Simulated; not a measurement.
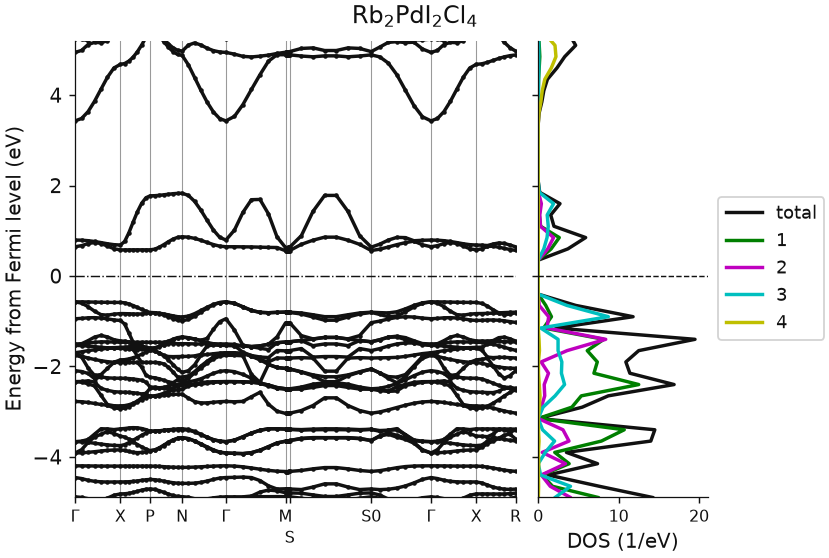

Band structure and density of states. Energies are counted from the Fermi level. The path runs straight from each named point to the next. The partial curves are projected on Löwdin-orthogonalised atomic shells.

The material is Rb₂PdI₂Cl₄, space group I4/mmm (No. 139), 9 atoms in the cell, a structure borrowed from another compound.

DFT with BLYP, PAW plane waves, no spin polarisation, 5×5×5 k mesh, 420 eV cutoff, Fermi-Dirac smearing of 0.047 eV.

> Assign each number in the legend. The candidates: Cl 3p, I 5p, Pd 4d, Rb 5s.

1 is Cl 3p; 2 is Pd 4d; 3 is I 5p; 4 is Rb 5s.

> What does the band structure say about the gap?

A semiconductor. The gap along this path is 1.13 eV, from the valence-band top at Γ to the conduction-band bottom at M; the smallest direct gap, at X, is only slightly larger at 1.16 eV.

The structure was built from a prototype or by substitution, so it need not be a known phase. The atoms aren't at rest in this cell (largest force 1.3 eV/Å), so the relaxed material can differ. Spin-orbit coupling is left out, which matters for I.

Cost: the run behind this (9 atoms in its input) took 1.8 min of wall time on 2 threads (processor not recorded). Command: `dft run input.yaml --threads 2 --pin off --max-ram 2560MiB --backend cpu --events-out ev --progress --plain --runs-dir out`. The program was a development build.
